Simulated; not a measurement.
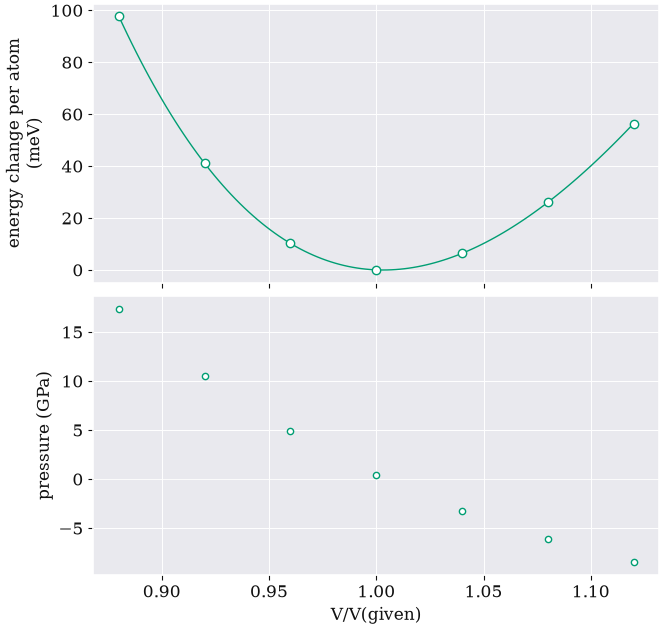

Energy change per atom and pressure against V/V(given) for Si, space group Pm-3m (No. 221).

V(given) is 16.36 Å³/atom.

A third-order Birch–Murnaghan fit gives V0 = 16.42 Å³/atom, B0 = 99.5 GPa and B′ = 4.5. The energy change per atom is 97.67 meV at V/V(given) 0.88 and 56.41 meV at 1.12; the lowest computed point is at V/V(given) 1.00 (0.00 meV), in a single well. The pressure falls from 17.39 GPa at V/V(given) 0.88 to −8.47 GPa at 1.12, and changes sign near 1.00.

Computed with an electronic-structure code: plane-wave DFT, scalar-relativistic PAW made under PBE with cores redone for the functional, no dispersion; the given relaxed cell is scaled uniformly, energy at zero smearing counts from the unscaled cell, pressure at the given Fermi-Dirac smearing is positive in compression. Level: revPBE, no spin polarisation.

wave cutoff 420 eV; smearing width 0.1 eV; k mesh 14×14×14.

Structure:
```
Si
1.0
     2.53880    0.00000    0.00000
     0.00000    2.53880    0.00000
     0.00000    0.00000    2.53880
Si
1
Cartesian
  0.0000 0.0000 0.0000
```

Input of one of the runs behind the figure:
```
crystal:
  lattice:
    - [2.5044828519, 0.0, 0.0]
    - [0.0, 2.5044828519, 0.0]
    - [0.0, 0.0, 2.5044828519]
  atoms:
    - { symbol: Si, position: [0.0, 0.0, 0.0] }
hamiltonian:
  xc: revpbe
  pseudopotentials:
    kind: paw
    paw:
      Si: "pseudopotentials/Si.paw"
basis:
  ecutwfc: 420
  fft_grid_basis: typed
kpoints:
  mp_grid: { grid: [14, 14, 14], shift: [0, 0, 0] }
magnetization:
  spin_polarized: false
scf:
  occupations: { method: fermi_dirac, width: 0.1 }
  lower_state_search: "off"
output:
  stress: true
```

Cost: 7 timed runs behind this (revPBE equation of state) took 0.3 to 0.41 s of wall time each (median 0.32 s), on 2 threads (processor not recorded). The program was a development build.
